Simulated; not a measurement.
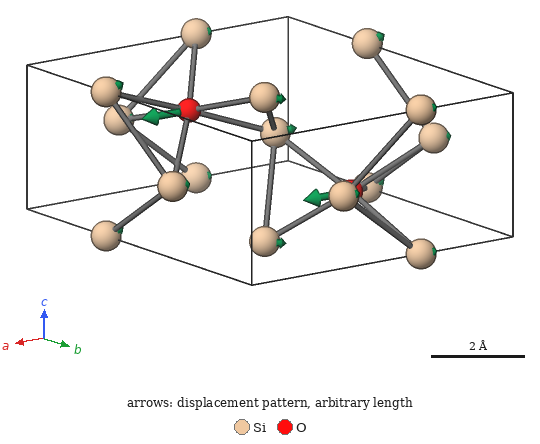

The lowest optical mode of solid Si3O (a generated structure), space group P6₃22 (No. 182), at the zone centre. The green arrows are the displacements of the atoms (eigenvector over the root of the mass), of arbitrary overall length and sign. The picture is a ball-and-stick view of the cell of the calculation, seen from a free direction.

Level of theory: DFT PBE, scalar-relativistic, plane waves, PAW.

Input
```yaml
crystal:
  lattice:
    - [6.1312809552, 0.0, 0.0]
    - [-3.0656404776, 5.309845065, 0.0]
    - [0.0, 0.0, 3.4834198385]
  atoms:
    - { symbol: Si, position: [0.3519637054, 0.0, 0.0] }
    - { symbol: Si, position: [0.3519637054, 0.3519637054, 0.5] }
    - { symbol: Si, position: [0.0, 0.3519637054, 0.0] }
    - { symbol: Si, position: [0.6480362946, 0.0, 0.5] }
    - { symbol: Si, position: [0.6480362946, 0.6480362946, 0.0] }
    - { symbol: Si, position: [0.0, 0.6480362946, 0.5] }
    - { symbol: O, position: [0.3333333333, 0.6666666667, 0.25] }
    - { symbol: O, position: [0.6666666667, 0.3333333333, 0.75] }
basis:
  ecutwfc: 420
kpoints:
  mp_grid: { grid: [6, 6, 12] }
hamiltonian:
  xc: pbe
scf:
  occupations: { method: fermi_dirac, width: 0.15 }
output:
  eigenvalues: true
phonons:
  method: dfpt
  eigenvectors: true
  qmesh: [2, 2, 4]
  temperatures: { t_max: 1000, t_step: 100 }
  qpath:
    path:
      - [[0.0, 0.0, 0.0], [0.5, 0.0, 0.0], [0.33333333, 0.33333333, 0.0], [0.0, 0.0, 0.0], [0.0, 0.0, 0.5], [0.5, 0.0, 0.5], [0.33333333, 0.33333333, 0.5], [0.0, 0.0, 0.5]]
      - [[0.5, 0.0, 0.5], [0.5, 0.0, 0.0]]
      - [[0.33333333, 0.33333333, 0.5], [0.33333333, 0.33333333, 0.0]]
    npoints: 8
```

Command:
```bash
dft run input.yaml --threads 4 --pin off --max-ram 12288MiB --backend cpu --events-out ev --progress --plain --runs-dir out
```

The frequencies depend somewhat on the k-mesh and the smearing.

> Is this crystal at a minimum with respect to the drawn distortion?

No. This is the E₁ mode (doubly degenerate; one member of the set is drawn) at 48.0i meV, the lowest optical level, infrared- and Raman-active by symmetry. It stretches the shortest O–Si bonds (2.17 Å); the kinetic energy is shared as O 82 %, Si 18 %. In this calculation the crystal has no gap, so free carriers would screen its infrared response. The frequency is imaginary, so the structure is unstable against this distortion. Freezing in the drawn pattern lowers the space group from P6₃22 to C2 (No. 5). In all, 5 levels are unstable: E₁ 387i cm⁻¹, A₂ 295i cm⁻¹, E₂ 184i cm⁻¹, B₁ 101i cm⁻¹, E₂ 76i cm⁻¹.

Timing: the PBE phonon run behind this needed 11 min of wall time on 4 threads of virtual AMD Turin (Zen 5), with a peak memory of 2.9 GiB. The host was shared, and the program was a development build.
